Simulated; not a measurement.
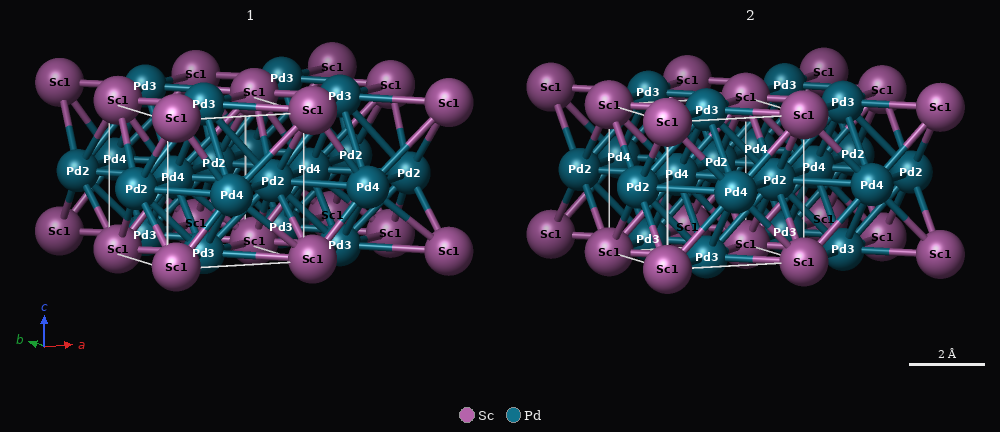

Two geometries of a crystal of ScPd3 (built on the AuCu3 type): one is the relaxed structure, the other was perturbed away from it. Style: ball-and-stick. Shown: the cell of the calculation, repeated 2 × 2 × 1 with one cell outlined, slightly off an axis.

All numbers below come from DFT PBE, scalar-relativistic, plane waves, PAW. Set-up: plane-wave cutoff 420 eV; k-point mesh 8 × 8 × 8; occupations gaussian; smearing width 0.05 eV; no spin polarisation.

**Which is the distorted one, and what does the distortion cost?**

Structure 1 is the perturbed one. The cell is strained by +1.1 % roughly along [1 1 3], +0.1 % roughly along [1 −2 0], −0.3 % roughly along [3 1 −1] (volume +0.9 %) and atoms are displaced by up to 0.26 Å (root mean square over those that move 0.17 Å) relative to the cell: Pd4 0.16 Å roughly along [−1 0 −1], Sc1 0.26 Å roughly along [3 0 1]. No relaxation follows. Among the bonded contacts that change: Pd–Sc 2.833 → 2.483 to 3.231 Å, Pd–Pd 2.833 → 2.684 to 3.006 Å. The space group (tolerance 0.01 Å) goes from Pm-3m (No. 221) to P1 (No. 1). Energy change: +131 meV per atom. The pressure goes from 0.0 to 4.5 GPa. The principal stresses (compression positive) are 5.2 GPa along [3 −1 3], 5.0 GPa roughly along [1 2 0], 3.3 GPa roughly along [2 −1 −3]. The largest force is 2.1 eV/Å, on Sc1, along [−2 0 −1]. The forces mostly point back along the displacements (cosine −0.92). It is metallic before and after.

Of two timed runs behind this (PBE single point; inputs of 4 atoms), the shorter needed 2 s of wall time and the longer 23 s, on 2 threads of Arm Neoverse V1. Launch command: `dft run input.yaml --threads 2 --pin off --max-ram 2662MiB --backend cpu --events-out ev --progress --plain --runs-dir out`. The hosts were shared, and the program was a development build.
